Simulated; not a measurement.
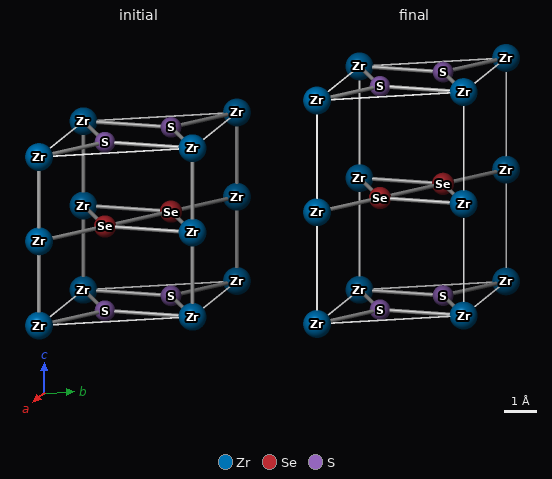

The structure of crystalline ZrSeS (a generated structure, set up in P6/mmm) before (left) and after (right) a relaxation, at one scale.

Style: ball-and-stick. Shown: the cell of the calculation, slightly off an axis.

Level of theory: DFT PBE, scalar-relativistic, plane waves, PAW. Settings: plane-wave cutoff 420 eV; k-point mesh 12 × 12 × 8; occupations gaussian; smearing width 0.1 eV; no spin polarisation; cell and atoms relaxed; force threshold 0.01 eV/Å; at most 80 steps.

**Summarise the run.**

No atom moves by more than 0.005 Å relative to the cell. The volume changes by +21.0 %, with a = b 4.982 → 4.759 Å (−4.5 %), c 5.471 → 7.254 Å (+32.6 %). Near-neighbour distances that change, for instance: S–Se 2.735 → 3.627 Å, Zr–Zr 2.735 → 3.627 Å, Se–Zr 2.876 → 2.747 Å, S–Zr 2.876 → 2.747 Å. The space group stays P6/mmm (No. 191). Over 17 accepted moves (19 points after the start) the energy falls by 111 meV per atom. All forces vanish by symmetry, so only the cell relaxes. The pressure goes from 0.25 to 0.00 GPa. At 2 points the geometry stayed and the basis and grid were re-selected for the new cell (energy shift of 8.5 meV per atom at most each time). The run took 23 min on 1 thread of AMD EPYC (Zen 3), on a shared host, peak memory 0.71 GiB.

Limits of the set-up: without a dispersion correction the spacing of layers or molecules that only dispersion holds together is unreliable.
